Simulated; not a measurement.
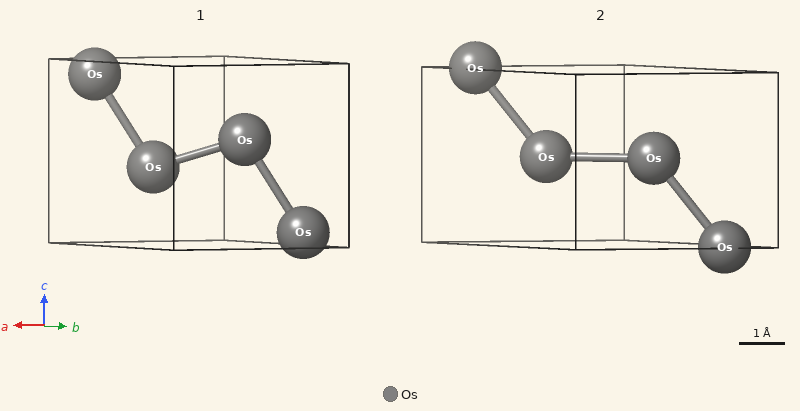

Two geometries of solid Os (built on the alpha-gallium_64 type) (coarse preliminary run), drawn at one scale. One is the start of a relaxation, the other its converged end. A ball-and-stick model of the cell of the calculation, seen from a free direction.

Computed with DFT PBE, scalar-relativistic, plane waves, PAW. Set-up: plane-wave cutoff 420 eV; k-point mesh 6 × 6 × 4; occupations gaussian; smearing width 0.1 eV; no spin polarisation; cell and atoms relaxed; force threshold 0.04 eV/Å; at most 70 steps.

Question: Which one is relaxed?

Answer: Structure 2 is the relaxed one. Case: alpha-gallium type (Cmce, No. 64). After 9 accepted moves (11 points after the start) the energy has fallen by 864 meV per atom. Largest force component: 0.51 eV/Å at the start, 0.003 eV/Å at the end. Pressure: 62.41 GPa at the start and 0.02 GPa at the end. The SCF was repeated twice at an unchanged geometry on a basis and grid sized afresh for the cell, which shifted the energy by 10.6 meV per atom at most. The largest moves relative to the cell, 0.31 Å, are those of Os atoms. Cell: a = b 4.058 → 4.601 Å (+13.4 %), c 4.130 → 3.935 Å (−4.7 %), γ 118.9° → 129.1°. Volume +8.6 %. Among the contacts that change: Os–Os 3.408 → 2.789 Å, Os–Os 2.502 → 2.789 Å, Os–Os 2.228 → 2.504 Å, Os–Os 2.474 → 2.568 Å. New near contacts form: Os–Os (3.41 → 2.79 Å). The space group (tolerance 0.01 Å) goes from Cmce (No. 64) to Fmmm (No. 69). The run took roughly 40 core-seconds on a shared host.

Limits of the set-up: the k-point mesh may be coarse for a cell with partly filled bands.
